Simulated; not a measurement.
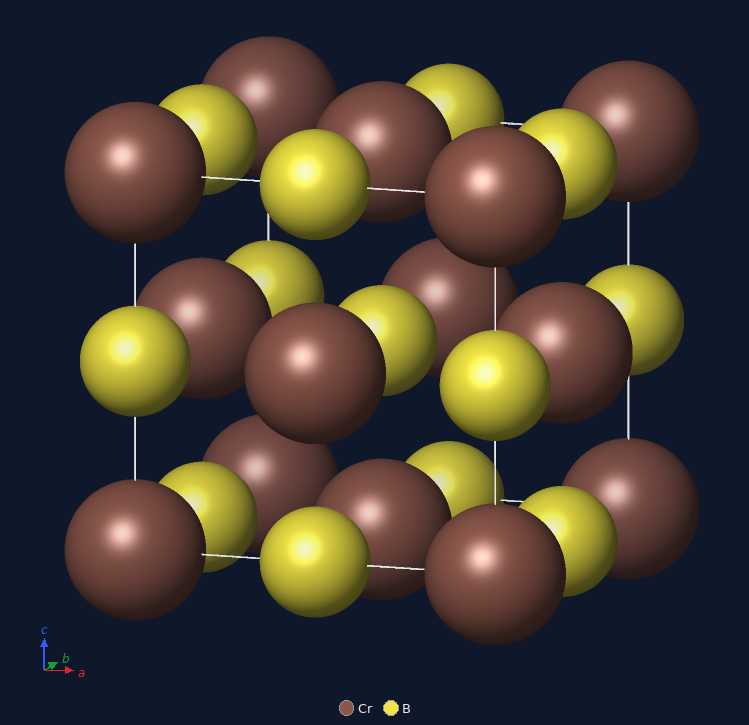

View slightly off an axis, drawn as a spheres-only model. The conventional unit cell is outlined; an atom on or near a face, edge or corner is repeated at each equivalent position. Cell: a = 4.16 Å, b = 4.16 Å, c = 4.16 Å, α = 90.00°, β = 90.00°, γ = 90.00°.

The model was built from a random cell made by a generator, so it need not be a real form of the compound. Earlier steps of the study, as a rule a relaxation of our own, may have changed the cell and positions, so they can lie some per cent off the listed ones. It went into a calculation with the program.

Describe the crystal.

Answer. The stoichiometry is CrB. Symmetry: Fm-3m (No. 225), face-centred cubic lattice. It belongs to the family called rock salt (NaCl type). It has 8 atoms to the cell (4 Cr, 4 B). About every Cr there are six B in an octahedral arrangement at about 2.1 Å. Each B has six Cr in an octahedral arrangement at about 2.1 Å. Some metal-metal contacts may not be counted.

The calculation used an electronic-structure code, DFT PBE, scalar-relativistic, plane waves, PAW, with a basis cut at 420 eV, k-points about 0.12 Å⁻¹ apart, Gaussian smearing of 0.1 eV, no spin polarisation (a spin-restricted run, not always the ground state).

Is the electronic structure metallic or gapped?

Answer. No gap: in this calculation bands cross the Fermi level.

State the Bader charges by element.

Answer. Cr +0.84 e; B -0.84 e.

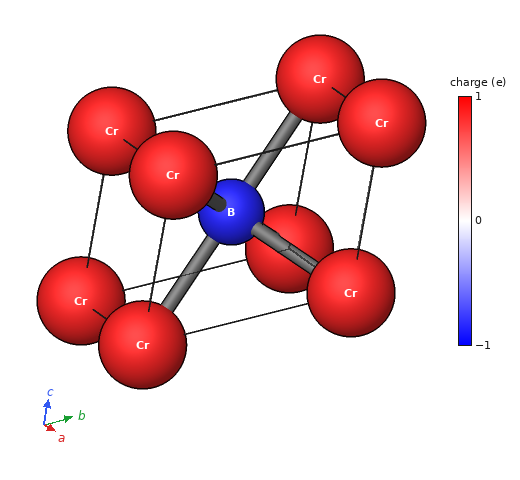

The atoms coloured by those charges. The run's cell of 2 atoms is drawn, so axes and origin can differ from the first picture.

Is this the optimised geometry for these settings?

Answer. Yes. All forces vanish to within 0.01 eV/Å. The pressure is 0.0 GPa, close to zero.

Cost: the PBE single point behind this (2 atoms in its input) needed 46 s of wall time on one thread of Intel Xeon at 2.5 GHz (Skylake/Cascade Lake), with a peak memory of 0.4 GiB. Command: `dft run input.yaml --threads 1 --pin off --max-ram 2560MiB --backend cpu --events-out ev --progress --plain --runs-dir out`. The host was shared with other jobs. The program was a development build.
